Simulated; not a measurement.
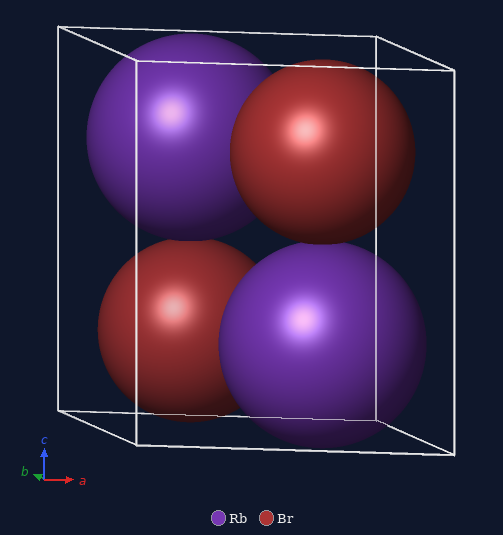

This space-filling model is shown slightly off an axis. The wireframe shows the conventional unit cell.

RbBr, space group P6_3/mmc (No. 194), a = 5.890 Å, b = 5.890 Å, c = 6.870 Å, α = 90.00°, β = 90.00°, γ = 120.00°. The cell started as a structure type filled with these elements by a generator (whether the compound takes this form wasn't checked). Earlier steps of the study may have refined or changed the cell and positions. A calculation with the program used it as input.

This one geometry was computed with an electronic-structure code (DFT, plane waves, PAW) at four levels of theory: PBE, PBE with spin-orbit coupling, LDA and r2SCAN. It was relaxed beforehand with r2SCAN.

> How does the band gap change with the level of theory?

LDA: a gap of 3.77 eV, direct; PBE with spin-orbit coupling: a gap of 3.97 eV, direct; PBE: a gap of 4.06 eV, direct; r2SCAN: a gap of 4.65 eV, direct.

> Collect the results in a table.

| level | cutoff (eV) | k-mesh of the run's cell | gap (eV) | pressure (GPa) |
| --- | --- | --- | --- | --- |
| PBE | 420 | 6×6×4 | 4.06 | 0.3 |
| PBE with spin-orbit coupling | 420 | 6×6×4 | 3.97 | 0.3 |
| LDA | 420 | 6×6×4 | 3.77 | -1.2 |
| r2SCAN | 500 | 6×6×4 | 4.65 | 0.0 |

Gaps are taken on the k-mesh, the band path or extra points of each run.

Timing: 4 timed runs behind this (inputs of 4 atoms) took 3 to 26 s of wall time each, on 2 threads of Arm Neoverse V1. Among them: LDA single point, 3 s; PBE band structure, 6.7 s; r2SCAN single point, 9.7 s. Each time covers all that its run computed. The hosts were shared, so the times are rough. The program was a development build.
